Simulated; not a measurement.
MoWSe$_{4}$

```
CELL_PARAMETERS angstrom
3.27889 0.00000 0.00000
0.00000 0.00000 12.75843
0.00000 -5.67979 0.00000
ATOMIC_POSITIONS crystal
W 0.00000 0.00000 0.41568
Mo 0.50000 0.00000 0.91766
W 0.50000 0.50000 0.58432
Mo 0.00000 0.50000 0.08234
Se 0.00000 0.36851 0.41623
Se 0.50000 0.36838 0.91697
Se 0.50000 0.86851 0.58377
Se 0.00000 0.86838 0.08303
Se 0.00000 0.63149 0.41623
Se 0.50000 0.63162 0.91697
Se 0.50000 0.13149 0.58377
Se 0.00000 0.13162 0.08303
```

Space group Pmmn; a generated structure, not necessarily the stable one; computed without spin polarisation.

Computed with DFT PBE+D3(BJ), scalar-relativistic, plane waves, PAW.

Q: Predict the valence pseudo-density and electron localisation function between the atoms.

A: W–Se (2.53 Å): the density is about 0.56 e/Å³ at the midpoint; the ELF is about 0.55 at the midpoint.
Mo–Se (2.53 Å): the density is about 0.52 e/Å³ at the midpoint; the ELF is about 0.50 at the midpoint.

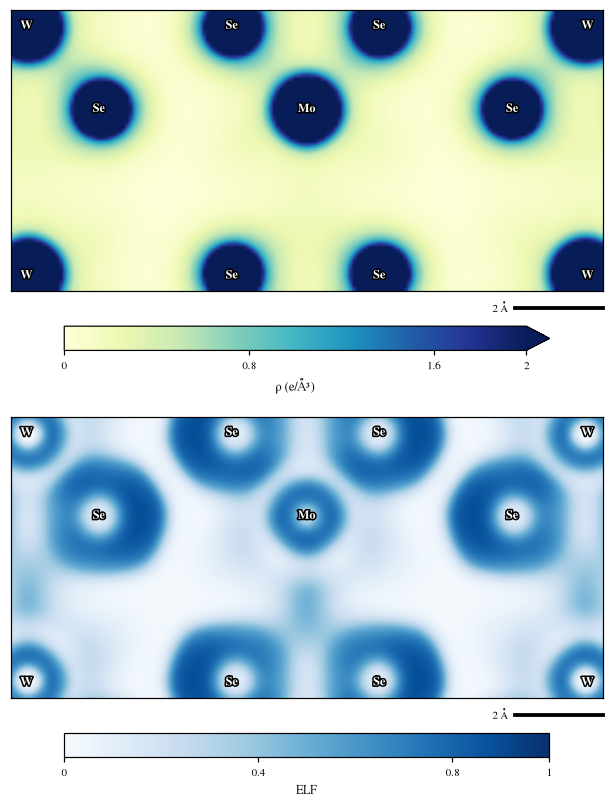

Computed valence pseudo-density and electron localisation function on the (100) plane of the conventional cell, in this order. 

Core electrons are frozen (PAW), and the valence fields are smoothed inside the atomic spheres.

Timing: the PBE+D3(BJ) cell relaxation behind this (12 atoms in its input) took 2.6 min on 4 threads of Intel Xeon at 2.7 GHz, with a peak memory of 1.8 GiB. Command: `dft run input.yaml --threads 4 --pin off --max-ram 10240MiB --backend cpu --events-out ev --progress --plain --runs-dir out`. The host was shared, so the time is rough. The program was a development build.
